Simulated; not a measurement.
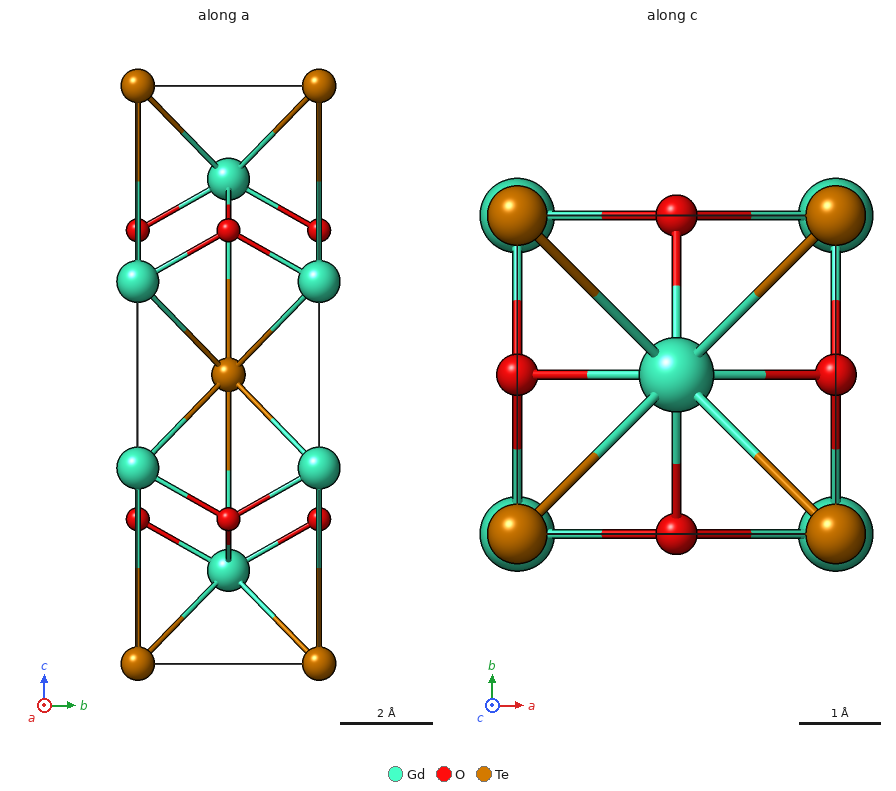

The figure gives a ball-and-stick picture of the atoms, viewed along the a axis and along the c axis. The lines enclose the conventional unit cell; boundary atoms appear with their images.

Gd$_{2}$TeO$_{2}$, space group I4/mmm (No. 139), a = 3.98 Å, b = 3.98 Å, c = 12.68 Å, α = 90.00°, β = 90.00°, γ = 90.00°.

Method: DFT PBE, scalar-relativistic, plane waves, PAW; a 420 eV plane-wave basis, k-points about 0.17 Å⁻¹ apart, Gaussian smearing of 0.05 eV, collinear spins. The state is antiferromagnetic, in a cell of 10 atoms.

How large a gap does the method give, if there is one?

A semiconductor at this level, with a gap of 1.13 eV, indirect; the smallest direct gap is 1.17 eV.

Give the pressure and its sign.

The computed pressure is 0.0 GPa, close to zero.

The starting point was a structure type known for this compound. Earlier steps of the study may have refined or changed the cell and positions. It was the input of a calculation with the program.

Timing: the run behind this (10 atoms in its input, 2 SCF iterations) took 9 min on 4 threads of AMD EPYC 7R43 (Zen 3), with a peak memory of 5.5 GiB. The host was shared with other jobs. The program was a development build.
